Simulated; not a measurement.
Ba₁₆N: several calculations on one system

**1. Relaxation**

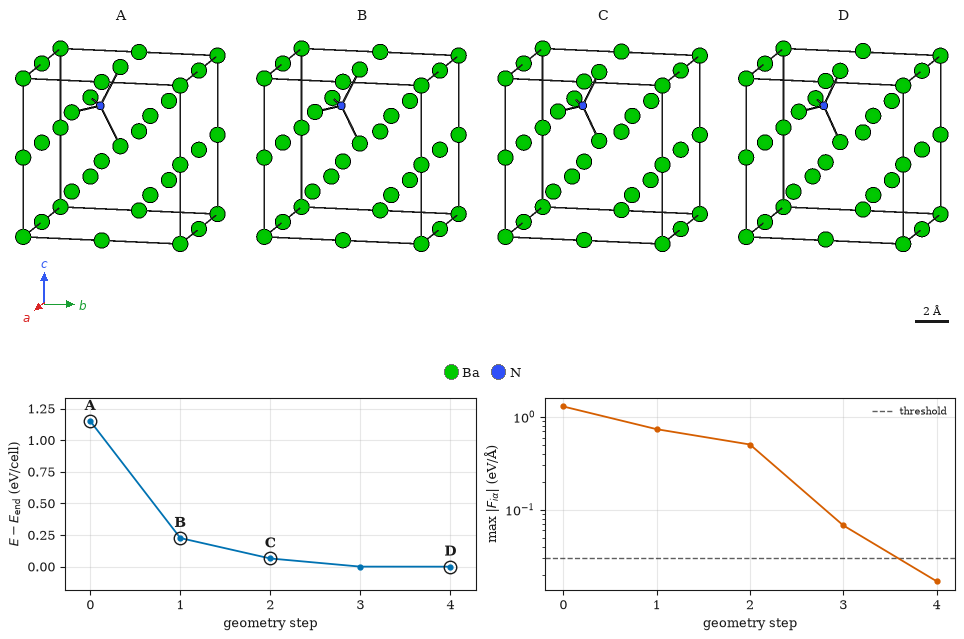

Frames of a relaxation of a defect cell of composition Ba16N, marked on the history of the run. A ball-and-stick model of the cell of the calculation (origin shifted), seen slightly off an axis.

It is an interstitial N in bcc Ba. The run was meant to prepare an end point of a later path (interstitial hop) calculation, from a guessed geometry.

Computed with an electronic-structure code, DFT PBEsol, scalar-relativistic, plane waves, PAW. (plane-wave cutoff 420 eV; k-point mesh 2 × 2 × 2; occupations gaussian; smearing width 0.05 eV; no spin polarisation; atoms relaxed in a fixed cell; force threshold 0.03 eV/Å; at most 60 steps)

### What happens along the run?

After 4 geometry steps the energy has fallen by 1.152 eV per cell of the calculation. Largest force component: 1.3 eV/Å at the start, 0.017 eV/Å at the end. The largest moves, 0.32 Å, are those of Ba atoms. By element the largest moves are Ba 0.32 Å, N 0.05 Å. The cell doesn't change. Among the contacts that change: Ba–N 2.838 → 2.493 Å, Ba–N 2.806 → 2.493 Å, Ba–N 2.757 → 2.493 Å. Bond angles that change, for instance: Ba–N–Ba 126.1° → 129.9°, Ba–N–Ba 102.8° → 100.3°, Ba–N–Ba 127.6° → 129.9°. From step 0 to 1: Ba atoms move most (0.20 Å), energy −0.925 eV per cell of the calculation. From step 1 to 2: Ba atoms move most (0.20 Å), energy −0.162 eV per cell of the calculation. From step 2 to 4: Ba atoms move most (0.08 Å), energy −64.8 meV per cell of the calculation.

| step | E − E(0), meV/atom | largest force component, eV/Å |
| --- | --- | --- |
| 0 | 0.00 | 1.2964 |
| 1 | -54.42 | 0.7381 |
| 2 | -63.93 | 0.5045 |
| 3 | -67.72 | 0.0677 |
| 4 | -67.74 | 0.0169 |

Limits of the set-up: the cell has an odd number of electrons but was run without spin polarisation.

**2. Relaxation**

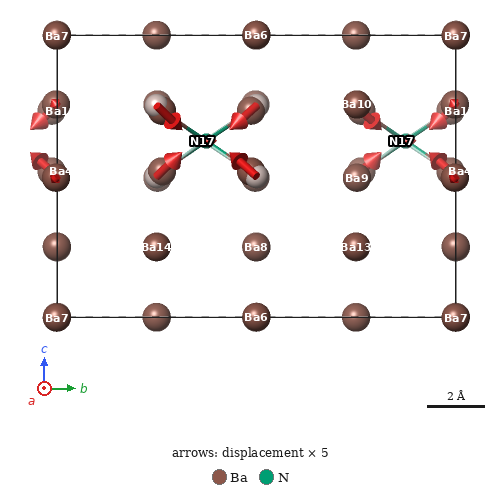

This is a relaxation of a defect cell of composition Ba16N. The starting structure is drawn faded, the final one solid; red arrows show the displacements, magnified 5 times.

A ball-and-stick model of the larger cell on standard axes (2 times the calculation's cell) (origin shifted), seen along the a axis.

It is an interstitial N in bcc Ba. The run was meant to prepare an end point of a later path (interstitial hop) calculation, from a guessed geometry.

Computed with DFT PBEsol, scalar-relativistic, plane waves, PAW. (plane-wave cutoff 420 eV; k-point mesh 2 × 2 × 2; occupations gaussian; smearing width 0.05 eV; no spin polarisation; atoms relaxed in a fixed cell; force threshold 0.03 eV/Å; at most 60 steps)

Q: What did the optimiser do to the structure, and how much energy did it gain?

A: Over 3 accepted moves (4 points after the start) the energy falls by 1.155 eV per cell of the calculation. Largest force component: 1.3 eV/Å at the start, 0.027 eV/Å at the end. 1 step only repeated the SCF at the same geometry. The largest moves, 0.32 Å, are those of Ba atoms. Largest moves by element: Ba 0.32 Å, N 0.10 Å. The cell stays as it was. Some distances before and after: Ba–N 2.877 → 2.492 Å, Ba–N 2.750 → 2.492 Å. Among the angles between lasting bonds that change: Ba–N–Ba 104.9° → 101.0°, Ba–N–Ba 98.4° → 100.8°. Cost: 26 s on 4 threads of Intel(R) Xeon(R) 6975P-C (Granite Rapids), on a shared host, peak memory 2.8 GiB.

Limits of the set-up: the cell has an odd number of electrons but was run without spin polarisation.

**3. Path**

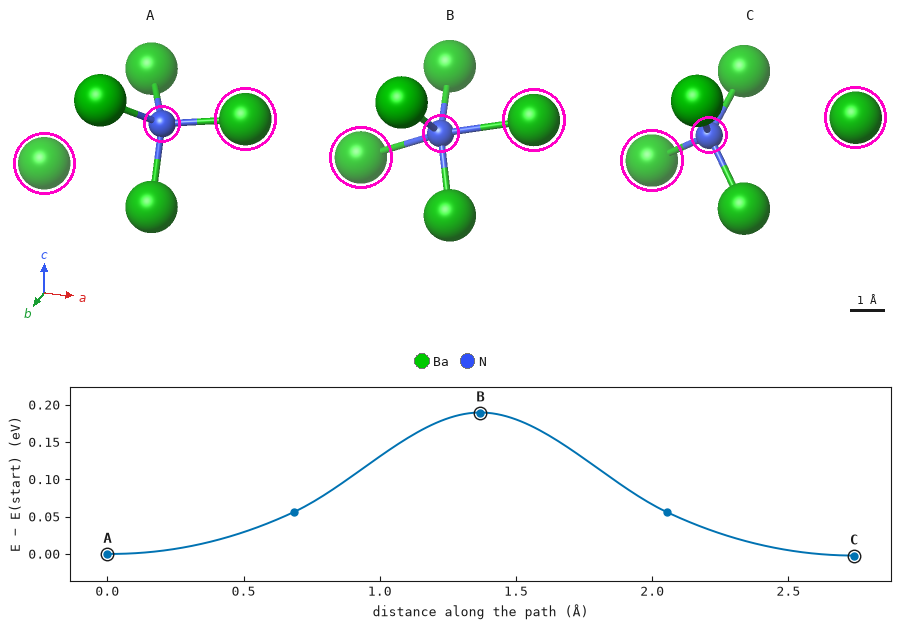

A search for the minimum-energy path of Ba with an interstitial N (17 atoms in the cell) by the nudged elastic band. Images are numbered from 0 (start) to 4 (end). Frames A to C are images 0, 2, 4. A ball-and-stick model of the atoms within 3.9 Å of the middle of the path, seen from a free direction. The atoms that move most are ringed. Bonds to atoms that aren't drawn are left out.

Method: DFT PBEsol, scalar-relativistic, plane waves, PAW. Settings: plane-wave cutoff 420 eV; k-point mesh 2 × 2 × 2; Gaussian smearing 0.05 eV; 3 movable images; climbing image; force threshold 0.03 eV/Å; iteration limit 80; optimiser FIRE; starting path by image-dependent pair potential.

Question: What happens along the path, and what is the barrier?

Answer: The N atom travels furthest, 1.77 Å from end to end, along [−1 1 0], on a path that bends up to 0.32 Å away from the straight line. At the highest image its nearest neighbour (Ba) is 2.50 Å away, against 2.49 Å at the start, and the surrounding atoms stand up to 0.51 Å off the mean of their end positions. The barrier is about 0.190 eV in both directions, with image 2 at the top; the ends have nearly the same energy. The band is converged.

Limits of the set-up: the cell has an odd number of electrons but was run without spin polarisation.
